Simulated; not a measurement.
Single-point calculation, with input and output: AlCu2 (part 2 of 2)

Continued. System: AlCu2 (P1, 12 atoms in the cell). Method: DFT, PBE, plane waves, PAW, spin-polarised; cutoff 420 eV, 6×8×7 k-mesh, Gaussian smearing of 0.1 eV, collinear spins. The structure was built on a prototype by a generator; it need not be a known phase.

Geometry of the input (Å; fractional positions):
```
4.7038  -0.2171  4.8650
3.1255  0.1722  -3.3914
-3.9422  5.0758  -0.9598
Al 0.7391  0.9390  0.9028
Al 0.2319  0.6335  0.9191
Al 0.6724  0.2453  0.5259
Al 0.2089  0.8539  0.5443
Cu 0.9702  0.3073  0.4097
Cu 0.9524  0.4944  0.0524
Cu 0.4864  0.1951  0.0565
Cu 0.2084  0.0703  0.2267
Cu 0.7239  0.7521  0.2450
Cu 0.4535  0.4267  0.7248
Cu 0.4465  0.6413  0.3850
Cu 0.0210  0.0578  0.7658
```

Output, continued:
```
Harris-Foulkes:  -55153.482912 eV  (|F-HF|=1.74e-8)
Internal energy: -55153.464110 eV  (E = F + TS)
E sigma→0 (E₀):  -55153.473511 eV
Entropy (-TS):   -0.018803 eV (-1.567 meV/atom)
Fermi energy:    13.595315 eV
--- Per-component energies (eV) ---
  E_band       = -3336.759451
  E_kinetic    = 2492.886498
  E_local      = -40196.397503  (includes V_loc(G=0)·N_el)
  E_nonlocal   = 3145.441259
  E_hartree    = 17938.728703
  E_xc         = -879.043992
  E_vxc        = -1045.313499  (∫ρ·V_xc dr)
  E_paw        = -15162.129917  (= ΣΔE_a)
  E_vpaw       = -3610.861976  (= ΣTr[D̂ρ^β])
  E_aug_tail   = 0.002204  (compensation charges beyond the density's cutoff)
  E_ewald      = -22492.951361
  E_smearing   = -0.018803  (= −TS)
  E_closure    = 0.000000  (closes the sum)
  Σ components = -55153.482912   (vs F -55153.482912, Δ=0.00e0)
--- Forces (eV/Å), atoms counted from 1 ---
  atom   1  Al    -0.01740016     0.01679904    -0.01338881
  atom   2  Al    -0.01726659    -0.01544728     0.05204928
  atom   3  Al     0.02885831    -0.01305910     0.02193281
  atom   4  Al     0.01454601     0.02367283    -0.05149052
  atom   5  Cu    -0.01641480    -0.00359082    -0.00306215
  atom   6  Cu     0.00959299     0.00296187    -0.06646994
  atom   7  Cu    -0.00803085    -0.01845084     0.00976259
  atom   8  Cu     0.05904680    -0.01815652    -0.03087199
  atom   9  Cu     0.00285532    -0.00048865     0.02331893
  atom  10  Cu     0.01790243    -0.00046123     0.04559780
  atom  11  Cu     0.00654157     0.03549631     0.02022400
  atom  12  Cu    -0.08023467    -0.00927570    -0.00759915
  max |Σ_I F_I| component: 3.64e-6 eV/Å
--- Stress (GPa, compression-positive) ---
        0.469004      -0.402347       1.632052
       -0.402346      -0.080994      -1.139004
        1.632052      -1.139004      -0.385646
  P = ⅓ Tr σ = 0.0008 GPa (0.008 kbar)
--- Band table (eV; the first three rows and the last of 340) ---
  k-point 0 ↑: bands = ["-99.7554", "-99.7213", "-99.6243", "-99.6095", "-99.5522", "-99.5263", "-99.5184", "-99.2992", "-57.2132", "-57.1365", "-57.1265", "-57.1175", "-57.0345", "-57.0337", "-57.0261", "-57.0121", "-56.9944", "-56.9797", "-56.9726", "-56.9427", "-56.9340", "-56.9259", "-56.9221", "-56.9070", "-56.8957", "-56.8770", "-56.8577", "-56.8547", "-56.8258", "-56.6949", "-56.6644", "-56.6407", "3.1124", "6.9206", "7.1069", "7.5401", "7.9567", "7.9982", "8.1607", "8.8525", "8.9808", "9.0319", "9.0894", "9.1820", "9.2620", "9.3632", "9.4156", "9.5009", "9.5928", "9.6673", "9.6841", "9.7254", "9.7934", "9.8467", "9.9010", "9.9483", "10.0328", "10.0506", "10.2323", "10.2647", "10.3631", "10.3851", "10.4133", "10.5016", "10.5526", "10.6036", "10.6849", "10.7446", "10.7642", "10.8066", "10.8244", "10.8883", "10.9420", "10.9888", "11.0879", "11.1350", "11.3115", "11.8136", "12.0263", "12.6270", "12.7982", "13.3586", "13.8650", "13.9999", "14.7778", "15.2653", "15.8158", "17.2505", "17.8011", "18.1667", "19.4059", "19.5502", "19.7450", "20.2097", "20.4935", "20.7244", "20.8522", "21.0376", "21.3548", "21.6060"]
  k-point 1 ↑: bands = ["-99.7554", "-99.7213", "-99.6243", "-99.6094", "-99.5522", "-99.5263", "-99.5184", "-99.2992", "-57.2132", "-57.1364", "-57.1265", "-57.1175", "-57.0345", "-57.0338", "-57.0261", "-57.0121", "-56.9945", "-56.9795", "-56.9726", "-56.9427", "-56.9340", "-56.9259", "-56.9221", "-56.9070", "-56.8957", "-56.8770", "-56.8577", "-56.8547", "-56.8258", "-56.6949", "-56.6645", "-56.6407", "3.2343", "6.5655", "6.9942", "7.1735", "7.5928", "8.3745", "8.6209", "8.8052", "8.9182", "9.0617", "9.1175", "9.2401", "9.2952", "9.3909", "9.4553", "9.4934", "9.5942", "9.6437", "9.6984", "9.7465", "9.8332", "9.8850", "9.9031", "9.9498", "10.0343", "10.0829", "10.1943", "10.2871", "10.3304", "10.3829", "10.4246", "10.5033", "10.5496", "10.5917", "10.6778", "10.7204", "10.7481", "10.7987", "10.8357", "10.9059", "10.9518", "10.9973", "11.0659", "11.0965", "11.3175", "11.9144", "12.2457", "12.6762", "12.9156", "13.5117", "14.0684", "14.4272", "14.8826", "15.3549", "15.9008", "17.2505", "17.4089", "17.8308", "18.2402", "18.8984", "19.1285", "19.2992", "19.8274", "20.4953", "20.6289", "21.0410", "21.7109", "21.9579"]
  k-point 2 ↑: bands = ["-99.7554", "-99.7213", "-99.6243", "-99.6095", "-99.5522", "-99.5263", "-99.5184", "-99.2992", "-57.2132", "-57.1364", "-57.1265", "-57.1176", "-57.0344", "-57.0339", "-57.0261", "-57.0121", "-56.9947", "-56.9790", "-56.9727", "-56.9427", "-56.9341", "-56.9259", "-56.9221", "-56.9070", "-56.8957", "-56.8770", "-56.8576", "-56.8548", "-56.8258", "-56.6949", "-56.6645", "-56.6407", "3.5954", "5.9871", "6.2867", "6.6925", "7.8222", "8.6989", "8.7867", "8.9112", "8.9390", "9.0860", "9.1760", "9.2506", "9.3233", "9.3797", "9.5194", "9.5637", "9.5896", "9.6526", "9.7287", "9.7984", "9.8350", "9.8615", "9.9566", "9.9918", "10.0889", "10.1340", "10.2108", "10.2794", "10.3317", "10.3765", "10.4253", "10.5094", "10.5653", "10.6267", "10.6723", "10.7201", "10.7514", "10.7718", "10.8326", "10.8877", "10.9201", "11.0146", "11.0800", "11.1170", "11.3287", "11.7389", "12.5156", "12.7359", "13.8617", "14.2246", "14.5037", "15.1592", "15.3321", "15.6037", "16.0372", "16.2885", "16.8082", "17.2785", "17.4731", "17.9914", "18.2059", "18.4011", "18.6563", "19.3186", "19.8522", "20.7439", "20.9285", "21.7481"]
  k-point 169 ↓: bands = ["-99.7554", "-99.7213", "-99.6242", "-99.6096", "-99.5522", "-99.5263", "-99.5184", "-99.2992", "-57.2132", "-57.1365", "-57.1265", "-57.1176", "-57.0356", "-57.0332", "-57.0268", "-57.0103", "-56.9952", "-56.9790", "-56.9714", "-56.9433", "-56.9319", "-56.9268", "-56.9237", "-56.9080", "-56.8955", "-56.8768", "-56.8575", "-56.8545", "-56.8260", "-56.6944", "-56.6645", "-56.6414", "5.5833", "5.7891", "6.1254", "6.7308", "6.9618", "7.5822", "8.3087", "8.8403", "8.8848", "9.1120", "9.1912", "9.2857", "9.3035", "9.4102", "9.4702", "9.5578", "9.6171", "9.6517", "9.7083", "9.7826", "9.8499", "9.9276", "9.9519", "10.0327", "10.0849", "10.1700", "10.2295", "10.2497", "10.3086", "10.3439", "10.4310", "10.5210", "10.5661", "10.6220", "10.6368", "10.6904", "10.7754", "10.8052", "10.8451", "10.8867", "10.9909", "11.0085", "11.0769", "11.1622", "11.2632", "11.3127", "11.6432", "11.8177", "12.7440", "13.8472", "14.2066", "14.5917", "15.0038", "15.2887", "15.9576", "16.9298", "17.1116", "17.9868", "18.4336", "19.2645", "19.6374", "19.8256", "20.0890", "20.6038", "21.1653", "21.6398", "22.0828", "22.3563"]
```

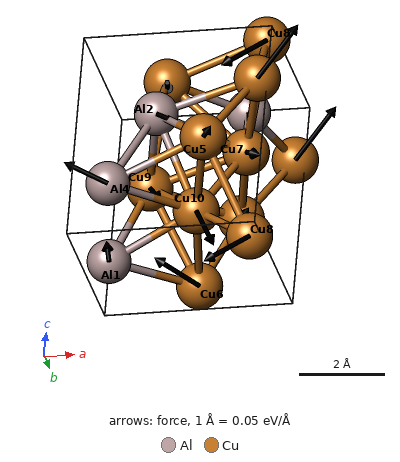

*Forces on the atoms as black arrows (ball-and-stick view of the cell of the calculation, set on other vectors, seen at an oblique angle; atoms are numbered from 1 in the order of the input).*

The largest act on Cu12 (0.08 eV/Å); Cu6, Cu8 (0.07 eV/Å); Al2, Al4 (0.06 eV/Å); Cu10 (0.05 eV/Å), among others. The geometry is not a stationary point of this energy.

Key numbers:

```json
{"quantity": "outcome", "value": "converged"}
{"quantity": "space group (tolerance 0.01 Å)", "value": "P1 (1)"}
{"quantity": "electrons treated", "value": "164"}
{"quantity": "free energy", "value": "−55153.4829 eV"}
{"quantity": "Fermi energy", "value": "13.595 eV"}
{"quantity": "gap on the k-point mesh", "value": "none (metallic)"}
{"quantity": "net moment of the cell", "value": "0.00 μB"}
{"quantity": "integrated absolute moment", "value": "0.00 μB"}
{"quantity": "pressure", "value": "0.00 GPa"}
{"quantity": "largest force (length of the vector)", "value": "0.081 eV/Å"}
{"quantity": "wall time", "value": "4.5 min (CPU time 18 min)"}
{"quantity": "peak memory", "value": "3.2 GiB"}
```

Remarks:

Settings noted for this run: magnetization set to {"spin_polarized": true}. Warnings of the run: starting moments were lost or changed.

Hardware used: 4 threads of Arm Neoverse V2. The host was shared, and the program was a development build.
